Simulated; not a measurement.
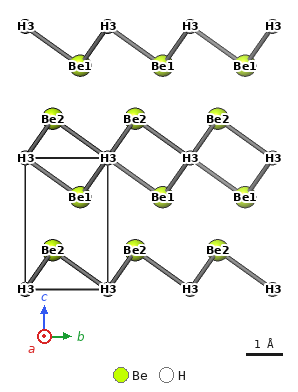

This is the input geometry for a relaxation of crystalline Be2H (a generated structure, set up in P-3m1) (coarse preliminary run). The picture is a ball-and-stick view of the cell of the calculation, repeated 1 × 3 × 2 with one cell outlined, seen along the a axis.

Computed with DFT PBE, scalar-relativistic, plane waves, PAW.

Input
```yaml
crystal:
  lattice:
    - [2.679, 0.0, 0.0]
    - [-1.3395, 2.32008206, 0.0]
    - [0.0, 0.0, 3.70031599]
  atoms:
    - { symbol: Be, position: [0.33333333, 0.66666667, 0.70178948] }
    - { symbol: Be, position: [0.66666667, 0.33333333, 0.29821052] }
    - { symbol: H, position: [0.0, 0.0, 0.0] }
basis:
  ecutwfc: 420
kpoints:
  mp_grid: { grid: [6, 6, 6] }
hamiltonian:
  xc: pbe
scf:
  occupations: { method: gaussian, width: 0.1 }
  lower_state_search: "off"
output:
  forces: true
  stress: true
  eigenvalues: true
relax:
  adjacent_minimum: "off"
  f_tol: 0.04
  max_steps: 70
  cell: { stress_tol: 0.4 }
```

Command:
```bash
dft run input.yaml --threads 1 --pin off --max-ram 2048MiB --backend cpu --events-out ev --progress --plain --runs-dir out
```

**Predict the outcome.**

The energy falls by 112 meV per atom in 3 accepted moves (4 points after the start). Largest force component: 1.4 eV/Å at the start, 0.016 eV/Å at the end. Pressure: −8.37 GPa at the start and 0.00 GPa at the end. At 1 point the geometry stayed and the basis and grid were re-selected for the new cell (energy shift of 0.5 meV per atom at most each time). The largest moves relative to the cell, 0.13 Å, are those of Be1 and Be2. Be2 goes along −c. H stays in place. The drawn cell changes as follows: a = b 2.679 → 2.515 Å (−6.1 %), c 3.700 → 3.626 Å (−2.0 %); the volume changes by −13.7 %. Some distances before and after: Be1–H3 1.900 → 1.738 Å. The space group stays P-3m1 (No. 164).

Step by step:

| step | E − E(0), meV/atom | largest force component, eV/Å | pressure, GPa | volume, Å³/atom | note |
| --- | --- | --- | --- | --- | --- |
| 0 | 0.00 | 1.4324 | -8.37 | 7.666 |  |
| 1 | -101.64 | 0.4552 | -4.06 | 6.922 |  |
| 2 | -109.87 | 0.1858 | 3.25 | 6.435 |  |
| 3 | -112.36 | 0.0163 | 0.04 | 6.620 |  |
| 4 | -111.90 | 0.0156 | 0.00 | 6.620 | same geometry, new basis |

Final geometry:

```
CELL_PARAMETERS angstrom
2.51469 0.00000 0.00000
-1.25734 2.17778 0.00000
0.00000 0.00000 3.62636
ATOMIC_POSITIONS crystal
Be 0.33333 0.66667 0.73675
Be 0.66667 0.33333 0.26325
H 0.00000 0.00000 0.00000
```

The end point in the same view:

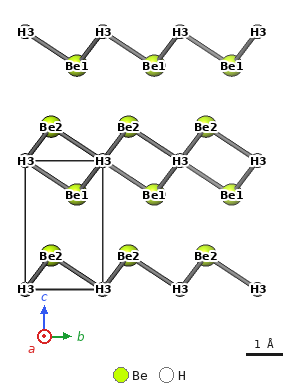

Limits of the set-up: the k-point mesh may be coarse for a cell with partly filled bands.

The PBE cell relaxation behind this (3 atoms in its input) took 3.3 s of wall time on one thread of Arm Neoverse V1, with a peak memory of 0.26 GiB. The host was shared, so the time is rough. The program was a development build.
